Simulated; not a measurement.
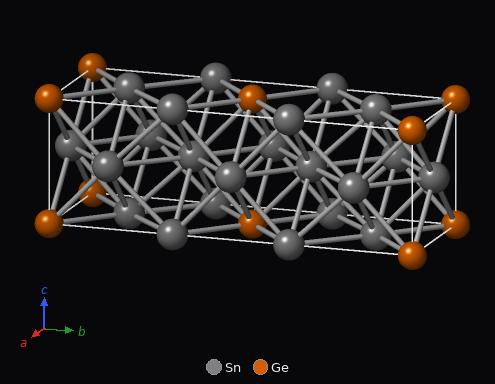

An orthographic ball-and-stick view of the structure, slightly off an axis. The conventional unit cell is outlined; an atom on or near a face, edge or corner is repeated at each equivalent position. Cell: a = 4.79 Å, b = 14.08 Å, c = 4.73 Å, α = 90.00°, β = 90.00°, γ = 90.00°.

Its origin is a structure type filled with these elements by a generator (whether the compound takes this form wasn't checked). Earlier steps of the study may have refined or changed the cell and positions. It went into a calculation with the program.

Characterise what is shown.

The structure is one of Sn$_{5}$Ge. The symmetry is that of Cmmm (No. 65), on a base-centred orthorhombic lattice. Atoms per cell: 12 (10 Sn, 2 Ge). Within bonding distance, the neighbour counts come to Sn 12 and Ge 12.

Setup: unnamed code, DFT PBE, scalar-relativistic, plane waves, PAW; a kinetic-energy cutoff of 420 eV, k-points about 0.17 Å⁻¹ apart, Gaussian smearing of 0.1 eV, no spin polarisation.

Does it come out as a metal, or with a gap?

No gap: in this calculation bands cross the Fermi level.

What are the atomic charges by Bader's partition?

Sn +0.04 e; Ge -0.20 e.

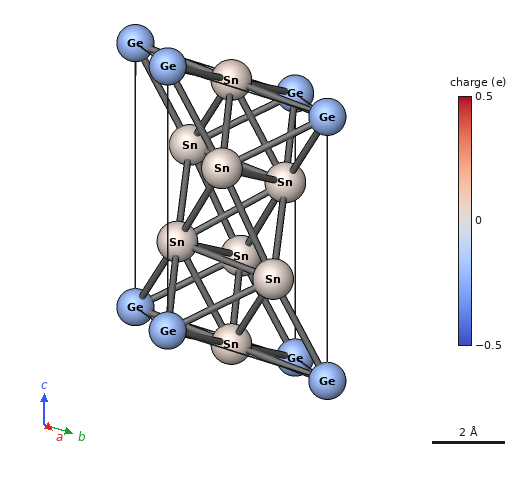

The atoms coloured by those charges. The run's cell of 6 atoms is drawn in a reduced setting, so axes and origin can differ from the first picture.

Do the forces and the stress vanish for this geometry?

Yes. All forces vanish to within 0.01 eV/Å. The pressure is 0.0 GPa, close to zero.

The PBE single point behind this (6 atoms in its input) took 7.9 min (wall time) on one thread of Intel Xeon at 2.5 GHz (Skylake/Cascade Lake), with a peak memory of 1.3 GiB. Launch command: `dft run input.yaml --threads 1 --pin off --max-ram 2560MiB --backend cpu --events-out ev --progress --plain --runs-dir out`. The host was shared, and the program was a development build.
